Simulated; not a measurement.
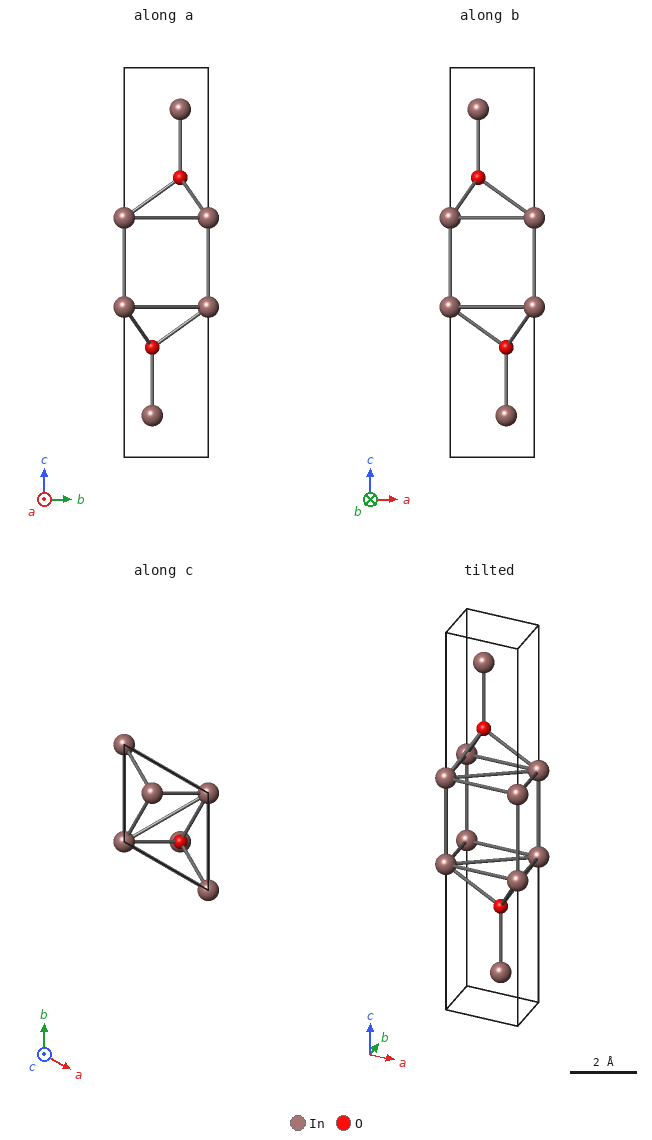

A ball-and-stick rendering, viewed along the a axis, along the b axis, along the c axis and slightly off an axis. Thin lines show the conventional unit cell, with boundary atoms drawn in all their periodic places.

Lattice parameters: a = 2.965 Å, b = 2.965 Å, c = 11.901 Å, α = 90.00°, β = 90.00°, γ = 120.00°. Put a along x and b in the xy plane.

Write down what is shown as a POSCAR file, with free fractional coordinates to two decimals.

```
In O
1.0
     2.965    0.000    0.000
    -1.483    2.568    0.000
     0.000    0.000   11.901
In O
4 2
Direct
  0.00 0.00 0.39
  0.00 0.00 0.61
  0.6667 0.3333 0.11
  0.3333 0.6667 0.89
  0.6667 0.3333 0.28
  0.3333 0.6667 0.72
```

The structure was taken from a structure type filled with these elements by a generator (whether the compound takes this form wasn't checked). It was relaxed with DFT LDA, scalar-relativistic, plane waves, PAW under a constraint or pressure on the cell, so some stress remains.

At this level of theory the cell isn't at rest (compressed, at 25 GPa), so its distances can differ from those at equilibrium, the more so the softer the solid.

Timing: the LDA cell relaxation behind this (6 atoms in its input) took 45 s on 2 threads of Intel Xeon 6975P-C (Granite Rapids), with a peak memory of 0.59 GiB. The command was `dft run input.yaml --threads 2 --pin off --max-ram 7168MiB --backend cpu --events-out ev --progress --plain --runs-dir out`. The host was shared, so the time is rough. The program was a development build.
